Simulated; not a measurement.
# Run report: Ga$_{2}$O$_{3}$, geometry relaxation

Ga$_{2}$O$_{3}$ (5 atoms in the cell), computed with DFT PBE+D3(BJ), scalar-relativistic, plane waves, PAW, no spin polarisation.

The structure was made by a generator, so it may or may not be a known phase.

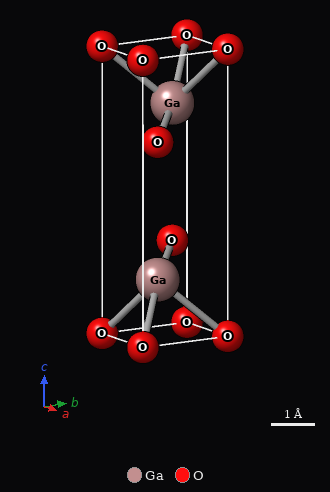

The starting structure (ball-and-stick view of the cell of the calculation, seen slightly off an axis). Near neighbours in the crystal (not all of them lie inside the picture): Ga has 6 O at 1.89 to 2.24 Å; O has 3 Ga at 1.89 Å; O has 6 Ga at 2.24 Å.

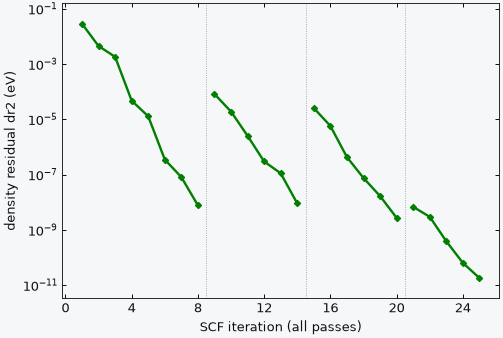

Convergence of the self-consistent field: density residual dr2 against the SCF iteration. The dotted lines part the SCF passes of the relaxation: geometry steps, rejected trials and re-solves on a re-selected basis. The passes take 8, 6, 6 and 5 iterations.

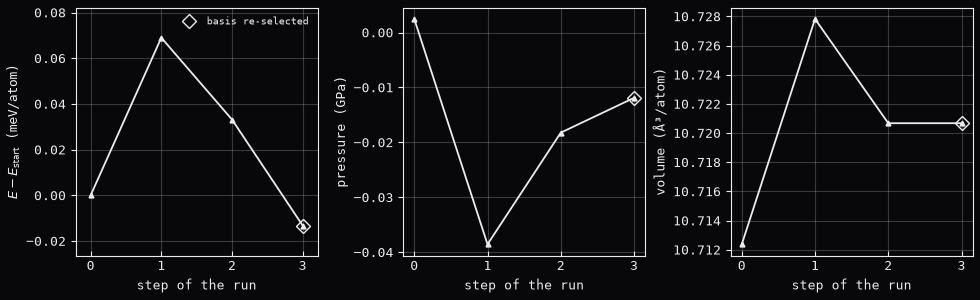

Progress of the relaxation, step by step (the first geometry is step 0 here and step 1 in the log). No atom moves by more than 0.005 Å relative to the cell. The volume changes by +0.1 %, with a = b 3.015 → 3.016 Å (0.0 %), c 6.802 → 6.804 Å (0.0 %). The space group stays P-3m1 (No. 164). Over 2 geometry steps the energy rises by next to nothing (0.0 meV per atom). Largest force component: 0.017 eV/Å at the start, 0.0043 eV/Å at the end. Pressure: 0.00 GPa at the start and −0.01 GPa at the end. A last SCF at the same geometry on a re-selected plane-wave basis shifts the energy by next to nothing (0.0 meV per atom).

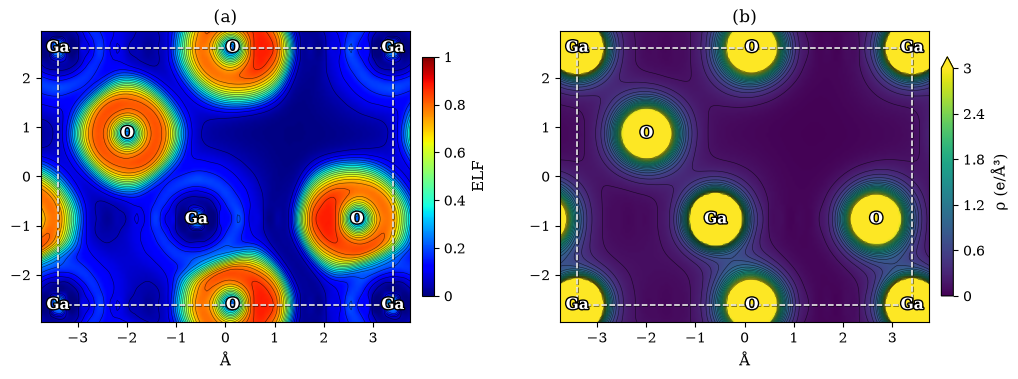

(a) electron localisation function; (b) valence charge density (pseudo) on the (110) plane of the conventional cell. The section cuts through Ga and O sites. Ga–O (1.89 Å): ρ at the midpoint is about 0.77 e/Å³; the ELF is about 0.40 at the midpoint. Away from the nuclei the density in this plane falls to 0.01 e/Å³ at its lowest. The plotted fields are those of the smooth pseudo-waves, so they aren't physical inside the PAW spheres.

The input that produced these results follows, with the program's output.

Input:
```yaml
crystal:
  lattice:
    - [3.0154997866, 0.0, 0.0]
    - [-1.5077498933, 2.6114994203, 0.0]
    - [0.0, 0.0, 6.801528298]
  atoms:
    - { symbol: Ga, position: [0.3333333333, 0.6666666667, 0.7931957832] }
    - { symbol: Ga, position: [0.6666666667, 0.3333333333, 0.2068042168] }
    - { symbol: O, position: [0.6666666667, 0.3333333333, 0.6853928039] }
    - { symbol: O, position: [0.0, 0.0, 0.0] }
    - { symbol: O, position: [0.3333333333, 0.6666666667, 0.3146071961] }
basis:
  ecutwfc: 420
kpoints:
  mp_grid: { grid: [12, 12, 4] }
hamiltonian:
  xc: pbe
  dispersion: d3bj
scf:
  occupations: { method: gaussian, width: 0.02 }
output:
  forces: true
  stress: true
  eigenvalues: true
  write_density: true
  write_potential: true
  elf: true
  volumetric_format: npy
relax:
  adjacent_minimum: "off"
  f_tol: 0.01
  max_steps: 80
  cell: { stress_tol: 0.05 }
```

Launch command:
```bash
dft run input.yaml --threads 1 --pin off --max-ram 2560MiB --backend cpu --events-out ev --progress --plain --runs-dir out
```

Log:
```
Engine: dft, aarch64-unknown-linux-gnu
Pseudopotentials: kind: paw
Pseudopotential: Ga, paw, valence charge 13, recommended cutoff 420 eV (normal), Ga.paw
Pseudopotential: O, paw, valence charge 6, recommended cutoff 420 eV (normal), O.paw
Functional definition: PBE
  parameter kappa = 0.804
  parameter beta = 0.06672455060314922
  exchange = pbe_x(kappa = kappa, mu = beta*pi^2/3)
  correlation = pbe_c(beta = beta)
Crystal: 5 atoms, lattice volume = 53.562 Å³
Basis set: ecut = 420 eV, 1043 PW (Γ), exchange–correlation on 48×48×96 points (8 copies of the dense FFT grid, shifted against one another)
Bands: 27, of which v1, the nominal top of the filled ones, is band 22 counted from 1 (21 counted from 0)
Symmetry: 12 space group operations
Space group: P-3m1 (ITA 164), of the structure as read, at distance tolerance 3.8e-5 Å
k-points: 69 of 576
Non-local potential: Ga, projectors of the file, l = 0: 2, l = 1: 2, l = 2: 3, l = 3: 1
Non-local potential: O, projectors of the file, l = 0: 2, l = 1: 2, l = 2: 1
PAW form: soft (Blöchl's): semilocal exchange-correlation on the pseudo side does not see the compensation charge
PAW one-centre angular grid: Ga, 590 points (default); XC on 64 Gauss nodes
PAW one-centre angular grid: O, 110 points (default); XC on 64 Gauss nodes
Initial density: superposition of atomic densities (neutral atoms: chi_scale 0, normalization atom), corrected by the library's trained network
Initial wavefunctions: pseudopotential atomic-orbital guess
Functional: x = pbe(κ = 0.804, μ = 0.2195149727645171), c = pbe(β = 0.06672455060314922)
SCF iter   1: F=—  HF=-9270.247709 eV  |F-HF|=—  |Δ(HF+E_count)|=         —  Δρ=4.54e-3  dr2=2.89e-2  ethr=1.77e-3  ⟨swp⟩=6.0  Hψ=7534  notcnv=0
preconditioner: auto → Resta (q_TF=auto, 2.640 Å⁻¹)  ε∞=4.7  [insulator: Δε(μ)=2.247 eV  Ē_g=17.577 eV  σ=0.020 eV  W_gap=1.00  n_scr=22 (ndim 8)  ℏωp=33.7 eV  f_vac=0.068  D(μ)=0.00/eV (n_scr^D=0)  ε∞_Penn≈4.7]
SCF iter   2: F=—  HF=-9270.242107 eV  |F-HF|=—  |Δ(HF+E_count)|=   5.60e-3  Δρ=2.82e-3  dr2=4.49e-3  ethr=6.58e-5  ⟨swp⟩=2.3  Hψ=3384  notcnv=0  defer=69
SCF iter   3: F=—  HF=-9270.241103 eV  |F-HF|=—  |Δ(HF+E_count)|=   1.00e-3  Δρ=9.41e-4  dr2=1.83e-3  ethr=1.02e-5  ⟨swp⟩=2.1  Hψ=2729  notcnv=0  defer=69
SCF iter   4: F=—  HF=-9270.240599 eV  |F-HF|=—  |Δ(HF+E_count)|=   5.05e-4  Δρ=3.68e-4  dr2=4.74e-5  ethr=4.16e-6  ⟨swp⟩=3.0  Hψ=3463  notcnv=0  defer=69
SCF iter   5: F=—  HF=-9270.240526 eV  |F-HF|=—  |Δ(HF+E_count)|=   7.30e-5  Δρ=1.80e-4  dr2=1.29e-5  ethr=1.08e-7  ⟨swp⟩=2.0  Hψ=3178  notcnv=0  defer=69
SCF iter   6: F=—  HF=-9270.240523 eV  |F-HF|=—  |Δ(HF+E_count)|=   2.22e-6  Δρ=2.93e-5  dr2=3.52e-7  ethr=2.94e-8  ⟨swp⟩=2.0  Hψ=2547  notcnv=0  defer=69
SCF iter   7: F=—  HF=-9270.240524 eV  |F-HF|=—  |Δ(HF+E_count)|=   4.37e-7  Δρ=1.57e-5  dr2=8.15e-8  ethr=2.27e-10  ⟨swp⟩=13.1  Hψ=14672  notcnv=0
SCF iter   8: F=-9270.240524 eV  HF=-9270.240524 eV  |F-HF|=8.89e-9  |Δ(HF+E_count)|=   6.75e-8  Δρ=4.15e-6  dr2=7.72e-9  ethr=1.85e-10  ⟨swp⟩=8.3  Hψ=12736  notcnv=0
SCF 1 converged in 8 iterations: F = -9270.240524 eV  dr2 = 7.72e-9
  greatest PAW one-centre occupation: 0.997 electrons in one spin orbital (limit 2), on the Ga atom at site 1 (counted from 0), in its partial waves of l = 2
relax step   1: F+E_penalty+E_count = -9270.24052372 eV  Δ(F+E_penalty+E_count) = +0.000e0 eV  max|allowed force component| = 1.690e-2 eV/Å  Δτ_max = 0.0000 Å  P = +0.002 GPa  Ω = 53.562 Å³  (8 SCF iters, dr2 threshold 1.00e-7 eV, accepted)
Crystal: 5 atoms, lattice volume = 53.639 Å³
Initial density: handed on by an earlier stage of this run
Initial wavefunctions: those handed on with the density
iter 1 solved again at ethr=1.85e-7 eV; its pass at ethr=3.10e-3 eV (dr2=8.13e-5 eV) is discarded
SCF iter   1: F=—  HF=-9270.240268 eV  |F-HF|=—  |Δ(HF+E_count)|=         —  Δρ=7.16e-4  dr2=8.25e-5  ethr=1.85e-7  ⟨swp⟩=2.4  Hψ=8558  notcnv=0
preconditioner: auto → Resta (q_TF=auto, 2.640 Å⁻¹)  ε∞=4.7  [insulator: Δε(μ)=2.215 eV  Ē_g=17.566 eV  σ=0.020 eV  W_gap=1.00  n_scr=22 (ndim 8)  ℏωp=33.6 eV  f_vac=0.068  D(μ)=0.00/eV (n_scr^D=0)  ε∞_Penn≈4.7]
SCF iter   2: F=—  HF=-9270.240178 eV  |F-HF|=—  |Δ(HF+E_count)|=   9.03e-5  Δρ=3.40e-4  dr2=1.91e-5  ethr=1.85e-7  ⟨swp⟩=2.0  Hψ=3145  notcnv=0
SCF iter   3: F=—  HF=-9270.240179 eV  |F-HF|=—  |Δ(HF+E_count)|=   1.03e-6  Δρ=7.95e-5  dr2=2.53e-6  ethr=4.34e-8  ⟨swp⟩=2.2  Hψ=3170  notcnv=0
SCF iter   4: F=—  HF=-9270.240179 eV  |F-HF|=—  |Δ(HF+E_count)|=   3.33e-7  Δρ=2.51e-5  dr2=2.99e-7  ethr=5.75e-9  ⟨swp⟩=2.0  Hψ=3176  notcnv=0
SCF iter   5: F=—  HF=-9270.240179 eV  |F-HF|=—  |Δ(HF+E_count)|=   2.56e-7  Δρ=1.43e-5  dr2=1.12e-7  ethr=6.79e-10  ⟨swp⟩=2.0  Hψ=3331  notcnv=0
SCF iter   6: F=-9270.240179 eV  HF=-9270.240179 eV  |F-HF|=9.28e-9  |Δ(HF+E_count)|=   3.39e-9  Δρ=4.09e-6  dr2=9.08e-9  ethr=4.06e-11  ⟨swp⟩=6.3  Hψ=12064  notcnv=0
SCF 2 converged in 6 iterations: F = -9270.240179 eV  dr2 = 9.08e-9
relax step   2: F+E_penalty+E_count = -9270.24017902 eV  Δ(F+E_penalty+E_count) = +3.447e-4 eV  max|allowed force component| = 7.335e-3 eV/Å  Δτ_max = 0.0039 Å  P = -0.039 GPa  Ω = 53.639 Å³  energy of the carried Pulay correction = -3.576e-4 eV  (6 SCF iters, dr2 threshold 1.78e-8 eV, accepted)
Crystal: 5 atoms, lattice volume = 53.603 Å³
iter 1 solved again at ethr=5.74e-8 eV; its pass at ethr=3.10e-3 eV (dr2=2.53e-5 eV) is discarded
SCF iter   1: F=—  HF=-9270.240437 eV  |F-HF|=—  |Δ(HF+E_count)|=         —  Δρ=3.95e-4  dr2=2.56e-5  ethr=5.74e-8  ⟨swp⟩=2.8  Hψ=8573  notcnv=0
preconditioner: auto → Resta (q_TF=auto, 2.640 Å⁻¹)  ε∞=4.7  [insulator: Δε(μ)=2.211 eV  Ē_g=17.570 eV  σ=0.020 eV  W_gap=1.00  n_scr=22 (ndim 8)  ℏωp=33.6 eV  f_vac=0.067  D(μ)=0.00/eV (n_scr^D=0)  ε∞_Penn≈4.7]
SCF iter   2: F=—  HF=-9270.240360 eV  |F-HF|=—  |Δ(HF+E_count)|=   7.71e-5  Δρ=1.89e-4  dr2=5.78e-6  ethr=5.74e-8  ⟨swp⟩=2.0  Hψ=2795  notcnv=0
SCF iter   3: F=—  HF=-9270.240358 eV  |F-HF|=—  |Δ(HF+E_count)|=   1.74e-6  Δρ=3.00e-5  dr2=4.31e-7  ethr=1.31e-8  ⟨swp⟩=2.7  Hψ=3581  notcnv=0
SCF iter   4: F=—  HF=-9270.240358 eV  |F-HF|=—  |Δ(HF+E_count)|=   4.17e-8  Δρ=1.28e-5  dr2=7.56e-8  ethr=9.80e-10  ⟨swp⟩=2.0  Hψ=3172  notcnv=0
SCF iter   5: F=—  HF=-9270.240358 eV  |F-HF|=—  |Δ(HF+E_count)|=   4.69e-8  Δρ=5.09e-6  dr2=1.68e-8  ethr=1.72e-10  ⟨swp⟩=2.9  Hψ=3373  notcnv=0
SCF iter   6: F=-9270.240358 eV  HF=-9270.240358 eV  |F-HF|=3.49e-10  |Δ(HF+E_count)|=   2.11e-9  Δρ=2.41e-6  dr2=2.74e-9  ethr=2.66e-11  ⟨swp⟩=7.8  Hψ=10803  notcnv=0
SCF 3 converged in 6 iterations: F = -9270.240358 eV  dr2 = 2.74e-9
relax step   3: F+E_penalty+E_count = -9270.24035818 eV  Δ(F+E_penalty+E_count) = -1.792e-4 eV  max|allowed force component| = 4.375e-3 eV/Å  Δτ_max = 0.0017 Å  P = -0.018 GPa  Ω = 53.603 Å³  energy of the carried Pulay correction = -1.923e-4 eV  (6 SCF iters, dr2 threshold 1.17e-8 eV, accepted)
Initial wavefunctions: pseudopotential atomic-orbital guess (no wavefunctions were taken with the density)
iter 1 solved again at ethr=5.47e-8 eV; its pass at ethr=3.10e-3 eV (dr2=2.41e-5 eV) is discarded
SCF iter   1: F=—  HF=-9270.240665 eV  |F-HF|=—  |Δ(HF+E_count)|=         —  Δρ=8.44e-6  dr2=6.82e-9  ethr=5.47e-8  ⟨swp⟩=3.9  Hψ=13163  notcnv=0
preconditioner: auto → Resta (q_TF=auto, 2.640 Å⁻¹)  ε∞=4.7  [insulator: Δε(μ)=2.211 eV  Ē_g=17.569 eV  σ=0.020 eV  W_gap=1.00  n_scr=22 (ndim 8)  ℏωp=33.6 eV  f_vac=0.067  D(μ)=0.00/eV (n_scr^D=0)  ε∞_Penn≈4.7]
SCF iter   2: F=—  HF=-9270.240590 eV  |F-HF|=—  |Δ(HF+E_count)|=   7.50e-5  Δρ=4.69e-6  dr2=2.98e-9  ethr=1.55e-11  ⟨swp⟩=3.0  Hψ=3958  notcnv=0
SCF iter   3: F=—  HF=-9270.240590 eV  |F-HF|=—  |Δ(HF+E_count)|=   4.39e-9  Δρ=1.24e-6  dr2=3.89e-10  ethr=6.77e-12  ⟨swp⟩=2.3  Hψ=3160  notcnv=0
SCF iter   4: F=—  HF=-9270.240590 eV  |F-HF|=—  |Δ(HF+E_count)|=  2.78e-10  Δρ=3.86e-7  dr2=6.43e-11  ethr=1.00e-12  ⟨swp⟩=2.0  Hψ=3379  notcnv=0
SCF iter   5: F=-9270.240590 eV  HF=-9270.240590 eV  |F-HF|=2.91e-11  |Δ(HF+E_count)|=  6.18e-11  Δρ=1.64e-7  dr2=1.82e-11  ethr=1.00e-12  ⟨swp⟩=6.4  Hψ=9178  notcnv=0
SCF 4 converged in 5 iterations: F = -9270.240590 eV  dr2 = 1.82e-11
relax step   4: F+E_penalty+E_count = -9270.24059030 eV  Δ(F+E_penalty+E_count) = -2.321e-4 eV  max|allowed force component| = 4.331e-3 eV/Å  Δτ_max = 0.0000 Å  P = -0.012 GPa  Ω = 53.603 Å³  stress off target by 3.54e-2 GPa  SCF on the basis re-selected at this cell (its energy is not comparable with the rows above)  (5 SCF iters)
basis re-selected at this cell: Δ(F+E_penalty+E_count) = -2.321e-4 eV, ΔP = +0.006 GPa vs the last step (what re-selecting the basis moved, of the pressure what is left beyond the Pulay correction that the steps carried, after the strain that the cell walked since its last selection, with what the two solves' SCF thresholds leave and, on support functions, any second-order correction that the steps lacked; it is no measure of the basis error at this ecutwfc). This SCF's stress stands 3.54e-2 GPa from its target on what of the cell is left free (relax.cell.stress_tol is 5.00e-2 GPa) and its largest allowed force component is 4.33e-3 eV/Å (relax.f_tol is 1.00e-2 eV/Å): within both
SCF converged after 5 iterations
Free energy (F): -9270.240590 eV
Harris-Foulkes:  -9270.240590 eV  (|F-HF|=2.91e-11)
Internal energy: -9270.240590 eV  (E = F + TS)
E sigma→0 (E₀):  -9270.240590 eV
Fermi energy:    8.974470 eV
--- Per-component energies (eV) ---
  E_band       = -66.814833
  E_kinetic    = 758.130695
  E_local      = -4857.429612  (includes V_loc(G=0)·N_el)
  E_nonlocal   = 1009.802566
  E_hartree    = 2189.277408
  E_xc         = -356.121601
  E_vxc        = -394.920222  (∫ρ·V_xc dr)
  E_paw        = -4470.401556  (= ΣΔE_a)
  E_vpaw       = -960.960084  (= ΣTr[D̂ρ^β])
  E_aug_tail   = 0.007111  (compensation charges beyond the density's cutoff)
  E_ewald      = -3542.533075
  E_disp       = -0.972528  (pairwise vdW)
  E_smearing   = -0.000000  (= −TS)
  E_closure    = 0.000000  (closes the sum)
  Σ components = -9270.240590   (vs F -9270.240590, Δ=0.00e0)
--- Forces (eV/Å), atoms counted from 1 ---
  atom   1  Ga    -0.00000000    -0.00000000    -0.00433107
  atom   2  Ga     0.00000000     0.00000000     0.00433107
  atom   3  O      0.00000000     0.00000000     0.00294705
  atom   4  O      0.00000000     0.00000000     0.00000000
  atom   5  O     -0.00000000    -0.00000000    -0.00294705
  max |Σ_I F_I| component: 9.25e-18 eV/Å
--- Stress (GPa, compression-positive) ---
       -0.035444      -0.000000      -0.000000
       -0.000000      -0.035444       0.000000
       -0.000000       0.000000       0.035212
  P = ⅓ Tr σ = -0.0119 GPa (-0.119 kbar)
--- Band table (eV; the first three rows and the last of 69) ---
  k-point 0: bands = ["-11.0587", "-10.2419", "-9.0379", "-5.3366", "-5.3366", "-5.2937", "-5.2937", "-5.0803", "-5.0195", "-5.0195", "-5.0002", "-4.9858", "-4.9858", "2.6390", "4.6423", "6.6838", "6.6838", "6.7399", "6.7399", "6.9337", "6.9337", "7.8689", "10.0801", "13.2600", "14.2700", "18.8713", "20.0867"]
  k-point 1: bands = ["-11.0098", "-10.3404", "-8.9815", "-5.3375", "-5.3375", "-5.2928", "-5.2928", "-5.0765", "-5.0193", "-5.0193", "-5.0046", "-4.9859", "-4.9859", "2.4957", "5.0353", "6.6694", "6.6694", "6.7619", "6.7619", "6.9262", "6.9262", "7.3031", "10.6148", "12.9833", "14.2542", "18.7537", "20.0083"]
  k-point 2: bands = ["-10.9463", "-10.4486", "-8.9301", "-5.3384", "-5.3384", "-5.2919", "-5.2919", "-5.0723", "-5.0191", "-5.0191", "-5.0095", "-4.9860", "-4.9860", "2.3764", "5.5904", "6.6378", "6.6595", "6.6595", "6.7804", "6.7804", "6.9173", "6.9173", "11.1711", "12.6025", "14.2356", "18.6682", "19.9392"]
  k-point 68: bands = ["-9.6359", "-9.6359", "-8.9879", "-5.2363", "-5.1283", "-5.1283", "-5.0646", "-5.0076", "-5.0056", "-5.0056", "-4.8079", "-4.2191", "-4.2191", "1.8498", "1.8498", "2.6422", "4.2237", "4.5381", "4.5381", "6.6764", "6.6764", "6.8817", "14.4538", "14.4538", "17.8695", "18.6211", "18.6211"]
--- Relaxed structure (3 steps of the walk, 3 accepted, 1 SCFs on fresh bases) ---
  F+E_penalty+E_count = -9270.24059030 eV   max|allowed force component| = 4.331e-3 eV/Å   (the final SCF, on the basis selected at the relaxed cell)
  cell:  # Å, volume = 53.6034 Å³
    - [3.016093110312592, -2.0542499067713345e-34, 6.454905890908224e-20]
    - [-1.508046555156296, 2.6120132537099265, -3.227452945454183e-20]
    - [1.4559186929162017e-19, -8.340133228160893e-33, 6.80412416780949]
  atoms:
    - { symbol: Ga, position: [0.3333333333333333, 0.6666666666666666, 0.7932964211533897] }
    - { symbol: Ga, position: [0.6666666666666666, 0.3333333333333333, 0.20670357884661006] }
    - { symbol: O, position: [0.6666666666666666, 0.3333333333333333, 0.6857044410457831] }
    - { symbol: O, position: [-3.2013534491961805e-37, 6.145670980611028e-36, 1.9128680349167683e-20] }
    - { symbol: O, position: [0.3333333333333333, 0.6666666666666666, 0.31429555895421674] }
```

Trajectory as extended XYZ (Å, eV, eV/Å), 4 frames, from step=1 to step=4:
```
5
Lattice="3.0155 0.0000 0.0000 -1.5077 2.6115 0.0000 0.0000 0.0000 6.8015" Properties=species:S:1:pos:R:3:forces:R:3 step=1 energy=-9270.24052 pressure_GPa=0.00
Ga    0.0000    1.7410    5.3949    0.0000   0.0000  -0.0134
Ga    1.5077    0.8705    1.4066    0.0000   0.0000   0.0134
O     1.5077    0.8705    4.6617    0.0000   0.0000   0.0169
O     0.0000    0.0000    0.0000    0.0000   0.0000   0.0000
O     0.0000    1.7410    2.1398    0.0000   0.0000  -0.0169
5
Lattice="3.0164 0.0000 0.0000 -1.5082 2.6123 0.0000 0.0000 0.0000 6.8071" Properties=species:S:1:pos:R:3:forces:R:3 step=2 energy=-9270.24018 pressure_GPa=-0.04
Ga    0.0000    1.7415    5.4011    0.0000   0.0000  -0.0073
Ga    1.5082    0.8708    1.4060    0.0000   0.0000   0.0073
O     1.5082    0.8708    4.6694    0.0000   0.0000  -0.0021
O     0.0000    0.0000    0.0000    0.0000   0.0000   0.0000
O     0.0000    1.7415    2.1377    0.0000   0.0000   0.0021
5
Lattice="3.0161 0.0000 0.0000 -1.5080 2.6120 0.0000 0.0000 0.0000 6.8041" Properties=species:S:1:pos:R:3:forces:R:3 step=3 energy=-9270.24036 pressure_GPa=-0.02
Ga    0.0000    1.7413    5.3977    0.0000   0.0000  -0.0044
Ga    1.5080    0.8707    1.4064    0.0000   0.0000   0.0044
O     1.5080    0.8707    4.6656    0.0000   0.0000   0.0030
O     0.0000    0.0000    0.0000    0.0000   0.0000   0.0000
O     0.0000    1.7413    2.1385    0.0000   0.0000  -0.0030
5
Lattice="3.0161 0.0000 0.0000 -1.5080 2.6120 0.0000 0.0000 0.0000 6.8041" Properties=species:S:1:pos:R:3:forces:R:3 step=4 energy=-9270.24059 pressure_GPa=-0.01
Ga    0.0000    1.7413    5.3977    0.0000   0.0000  -0.0043
Ga    1.5080    0.8707    1.4064    0.0000   0.0000   0.0043
O     1.5080    0.8707    4.6656    0.0000   0.0000   0.0029
O     0.0000    0.0000    0.0000    0.0000   0.0000   0.0000
O     0.0000    1.7413    2.1385    0.0000   0.0000  -0.0029
```

Key numbers:

- outcome: converged
- space group (tolerance 0.01 Å): P-3m1 (164)
- electrons treated: 44
- free energy: −9270.2406 eV
- Fermi energy: 8.974 eV
- gap on the k-point mesh: 2.21 eV
- pressure: −0.01 GPa
- final volume: 53.60 Å³
- largest force (length of the vector) at the end: 0.004 eV/Å
- final cell: a = 3.016 Å, b = 3.016 Å, c = 6.804 Å, α = 90.00°, β = 90.00°, γ = 120.00°
- hardware: 1 thread of Arm Neoverse N1, 98 GiB of memory available, shared host
- wall time: 49 s
- peak memory: 0.38 GiB
